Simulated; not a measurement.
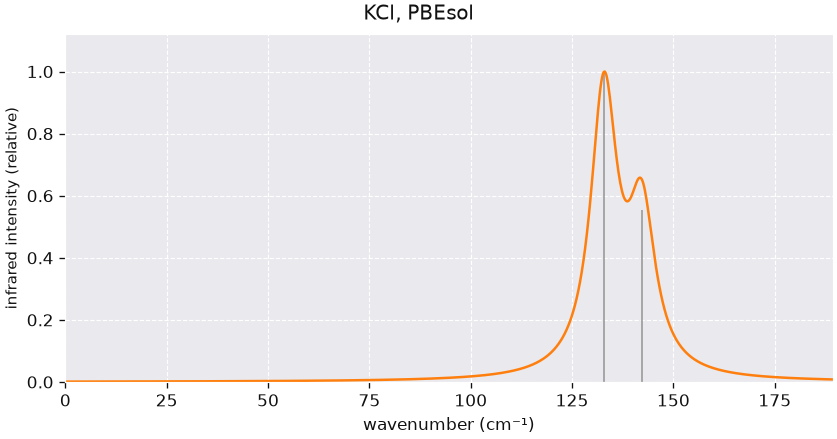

The figure shows the infrared spectrum of the zone-centre phonons for KCl, space group P6_3/mmc (No. 194) (cell built by us, not taken from a database). Lines are broadened by Lorentzians of 8 cm⁻¹ full width; the spectrum is scaled to its strongest line. These are zero-field (TO) frequencies; inactive modes don't show.

Structure:
```
CELL_PARAMETERS angstrom
4.30778 0.00000 0.00000
-2.15389 3.73065 0.00000
0.00000 0.00000 7.58831
ATOMIC_POSITIONS crystal
K 0.00000 0.00000 0.00000
K 0.00000 0.00000 0.50000
Cl 0.33333 0.66667 0.25000
Cl 0.66667 0.33333 0.75000
```

Computed with an electronic-structure code: perturbation theory at the zone centre of a relaxed insulator, optical modes (intensities summed over a level), dielectric tensors and Born charges, a negative frequency is imaginary, spin-unpolarised plane waves. Level: PBEsol.

periodic directions 3; potentials PAW; wave cutoff 420 eV; k mesh 6×6×4.

Which are the strongest infrared lines?

The strongest infrared line is at 132.9 cm⁻¹, followed by 142.2 (55 % of it).

Timing: the PBEsol phonon run behind this needed 1.9 min of wall time on 2 threads of Intel Xeon at 2.5 GHz (Skylake/Cascade Lake), with a peak memory of 0.8 GiB. The host was shared with other jobs. The program was a development build.
